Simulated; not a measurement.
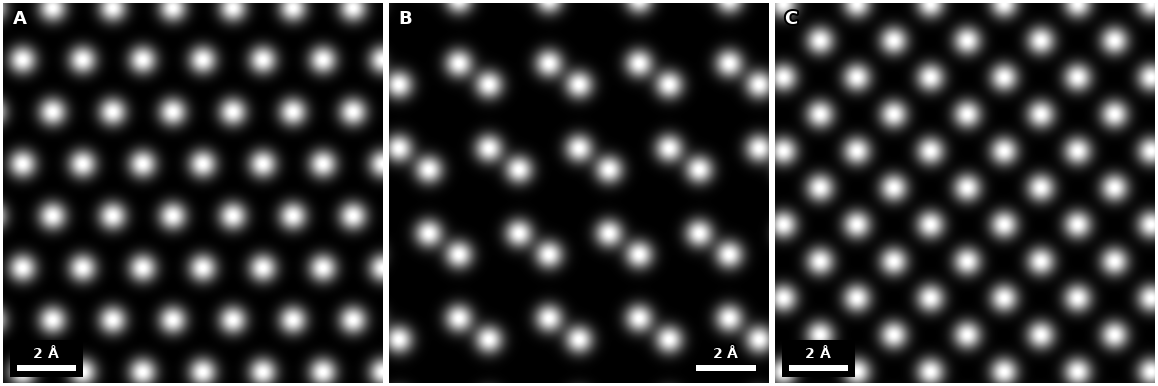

Three views of Co (Fd-3m, No. 227) along different zone axes. Simulated incoherent Z contrast: every atom adds Z^1.6 spread by a probe of 0.77 Å full width; channelling and multiple scattering are left out. Structure used: the geometry relaxed with DFT, r2SCAN, plane waves (500 eV) with PAW, scalar-relativistic; the starting structure was generated, so it need not be a known form of this composition.

```
Co
1.0
     5.03460    0.00000    0.00000
     0.00000    5.03460    0.00000
     0.00000    0.00000    5.03460
Co
8
Cartesian
  3.7759 3.7759 3.7759
  0.0000 2.5173 0.0000
  3.7759 1.2586 1.2586
  0.0000 0.0000 2.5173
  1.2586 3.7759 1.2586
  2.5173 2.5173 2.5173
  1.2586 1.2586 3.7759
  2.5173 0.0000 0.0000
```

Match the panels to the zone axes [001], [110] and [111].

A is [111]: projected cell 2.06 × 2.06 Å, 120°, plane group p6mm. B is [110]: projected cell 3.08 × 3.08 Å, 109°, plane group c2mm. C is [001]: projected cell 1.78 × 1.78 Å, 90°, plane group p4mm.

The r2SCAN relaxation behind this (2 atoms in its input) took 5.2 min on one thread of Intel Xeon Platinum 8259CL (Skylake/Cascade Lake). Launch command: `dft run input.yaml --threads 1 --pin off --max-ram 3584MiB --backend cpu --events-out ev --progress --plain --runs-dir out`. The host was shared, so the time is rough. The program was a development build.
